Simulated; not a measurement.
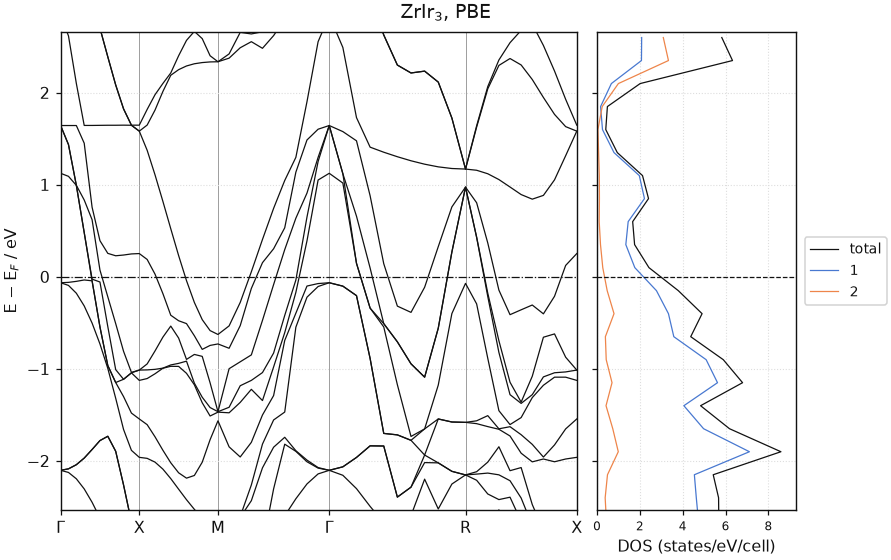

Band structure and density of states. Energies are counted from the Fermi level. The partial curves are projected on Löwdin-orthogonalised atomic shells.

The material is ZrIr₃, space group Pm-3m, 4 atoms in the cell, a structure borrowed from another compound.

Method: DFT with PBE, PAW plane waves, no spin polarisation, 8×8×8 k mesh, 420 eV cutoff.

The numbered curves are projections. Which is which? The candidates: Ir 5d, Zr 4d.

Answer. 1 is Ir 5d; 2 is Zr 4d.

Metal, semiconductor or insulator?

Answer. A metal: 5 bands cross the Fermi level along this path.

The structure was built from a prototype or by substitution, so it need not be a known phase. The cell is at −9 GPa in this functional. Spin-orbit coupling is left out, which matters for Ir.

The run behind this (4 atoms in its input) took 36 s on one thread (processor not recorded). The program was a development build.
